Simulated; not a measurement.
System: ScH$_{3}$, space group P6/mmm (No. 191), 12 atoms in the cell.

```yaml
crystal:
  lattice:
    - [7.54732, 0.00000, 0.00000]
    - [-3.77366, 6.53617, 0.00000]
    - [0.00000, 0.00000, 3.88754]
  atoms:
    - { symbol: Sc, position: [0.50000, 0.00000, 0.00000] }
    - { symbol: Sc, position: [0.50000, 0.50000, 0.00000] }
    - { symbol: Sc, position: [0.00000, 0.50000, 0.00000] }
    - { symbol: H, position: [0.50000, 0.00000, 0.50000] }
    - { symbol: H, position: [0.57560, 0.78780, 0.00000] }
    - { symbol: H, position: [0.42440, 0.21220, 0.00000] }
    - { symbol: H, position: [0.21220, 0.78780, 0.00000] }
    - { symbol: H, position: [0.78780, 0.21220, 0.00000] }
    - { symbol: H, position: [0.50000, 0.50000, 0.50000] }
    - { symbol: H, position: [0.21220, 0.42440, 0.00000] }
    - { symbol: H, position: [0.78780, 0.57560, 0.00000] }
    - { symbol: H, position: [0.00000, 0.50000, 0.50000] }
```

Level of theory: DFT PBE, scalar-relativistic, plane waves, PAW, no spin polarisation, 6×6×8 k mesh, 420 eV cutoff, Gaussian smearing of 0.02 eV.

What will the band structure look like? The path is Γ–M–K–Γ–A–L–H–A|L–M|H–K.

The material is gapped. The gap along this path is 2.18 eV and direct: both edges lie at A. Two bands meet at the valence-band top at A: it is doubly degenerate (spin aside). The next level lies only 0.11 eV lower. The top valence band spans 0.9 eV and the lowest conduction band 1.0 eV. The direct gaps are 3.59 eV at M, 2.99 eV at H and 2.18 eV at A.

The structure is an invented one, so it need not be a known or stable phase.

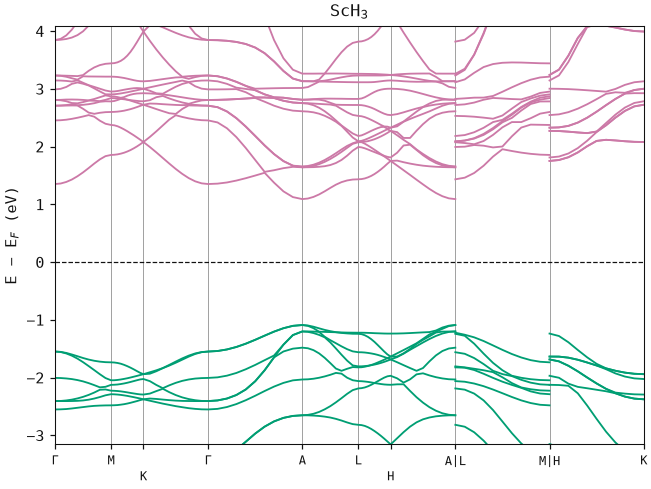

Band structure. Energies are counted from the Fermi level.

Run time: the PBE single point behind this (12 atoms in its input) needed 2.2 min (wall time) on one thread of Arm Neoverse N1, with a peak memory of 0.75 GiB. Command: `dft run input.yaml --threads 1 --pin off --max-ram 2560MiB --backend cpu --events-out ev --progress --plain --runs-dir out`. The host was shared, so the time is rough. The program was a development build.
